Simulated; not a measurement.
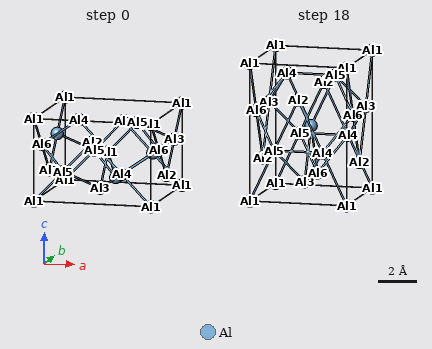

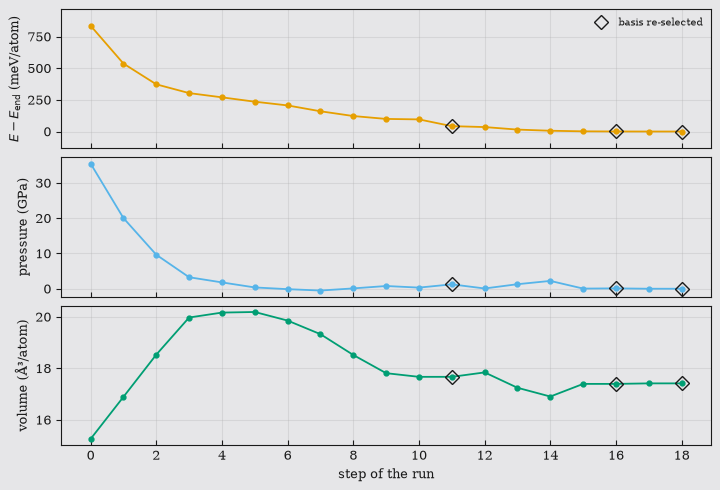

First and last geometry of a relaxation of a crystal of Al (a generated structure, set up in I4_1/amd) (coarse preliminary run), with the history of the run. Style: ball-and-stick. Shown: the conventional cell (2 times the calculation's cell), slightly off an axis. Lengths and directions refer to the drawn axes.

Level of theory: DFT PBE, scalar-relativistic, plane waves, PAW.

Input file:
```yaml
crystal:
  lattice:
    - [-3.20907609, 3.20907609, 2.22209422]
    - [3.20907609, -3.20907609, 2.22209422]
    - [3.20907609, 3.20907609, -2.22209422]
  atoms:
    - { symbol: Al, position: [0.0, 0.0, 0.0] }
    - { symbol: Al, position: [0.75, 0.25, 0.5] }
    - { symbol: Al, position: [0.375, 0.625, 0.75] }
    - { symbol: Al, position: [0.375, 0.125, 0.75] }
    - { symbol: Al, position: [0.375, 0.625, 0.25] }
    - { symbol: Al, position: [0.875, 0.625, 0.25] }
basis:
  ecutwfc: 420
kpoints:
  mp_grid: { grid: [6, 6, 6] }
hamiltonian:
  xc: pbe
scf:
  occupations: { method: gaussian, width: 0.1 }
  lower_state_search: "off"
output:
  forces: true
  stress: true
  eigenvalues: true
relax:
  adjacent_minimum: "off"
  f_tol: 0.04
  max_steps: 70
  cell: { stress_tol: 0.4 }
```

Launched with:
```bash
dft run input.yaml --threads 1 --pin off --max-ram 2560MiB --backend cpu --events-out ev --progress --plain --runs-dir out
```

> Did the run converge, and what did it change?

It converged. No atom moves by more than 0.005 Å relative to the cell. The drawn cell changes as follows: a = b 6.418 → 5.303 Å (−17.4 %), c 4.444 → 7.430 Å (+67.2 %); the volume changes by +14.2 %. Near-neighbour distances that change, for instance: Al1–Al3 2.313 → 3.086 Å, Al3–Al6 3.209 → 2.652 Å, Al3–Al4 2.527 → 2.639 Å. Bond angles that change, for instance: Al4–Al3–Al5 101.1° → 119.7°, Al4–Al3–Al5 78.9° → 60.3°. The space group, which depends on the tolerance, stays I4_1/amd (No. 141). After 15 accepted moves (18 points after the start) the energy has fallen by 837 meV per atom. All forces vanish by symmetry, so only the cell relaxes. The pressure goes from 35.50 to 0.01 GPa. At 3 points the geometry stayed and the basis and grid were re-selected for the new cell (energy shift of 53.4 meV per atom at most each time).

Timing: the PBE cell relaxation behind this (6 atoms in its input) took 47 s (wall time) on one thread of AMD EPYC 7R43 (Zen 3), with a peak memory of 0.42 GiB. The host was shared, and the program was a development build.
